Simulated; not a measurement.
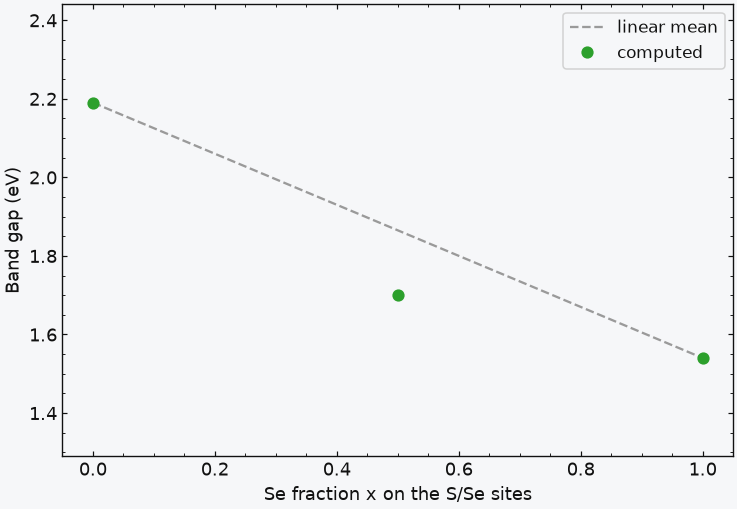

Band gap against composition for ordered alloys between CdS (x = 0) and CdSe (x = 1) on the wurtzite lattice, each cell relaxed with r2SCAN. Gaps are the smallest over the k points computed, and direct or indirect in the zone of each ordered cell. HSE06, built-in PAW set, no spin polarisation, no spin-orbit coupling.

> How large is the bowing?

With b = (linear mean − gap)/[x(1 − x)], the cells give 0.7 eV for Cd₂SeS (P3m1).

| cell | x | atoms | space group | volume (Å³/atom) | gap (eV) | kind |
| --- | --- | --- | --- | --- | --- | --- |
| CdS | 0.00 | 4 | P6_3mc | 25.41 | 2.19 | direct |
| Cd₂SeS | 0.50 | 4 | P3m1 | 27.11 | 1.70 | direct |
| CdSe | 1.00 | 4 | P6_3mc | 28.87 | 1.54 | direct |

The end compounds differ by 4.3 % in lattice parameter (cube root of the volume). Small ordered cells aren't random alloys; their gaps depend on the ordering. The PAW data sets were made with another functional. Cd₂SeS and CdSe: spin-orbit coupling is left out, which matters for Se. Cd₂SeS: the cell was built by a generator and needn't be a form met in nature.

Time and hardware: 3 timed runs behind this (HSE06 single point; inputs of 4 atoms) took 89 s to 4.2 min of wall time each, on 2 to 4 threads of various Arm Neoverse and Intel Xeon processors. The hosts were shared with other jobs. The program was a development build.
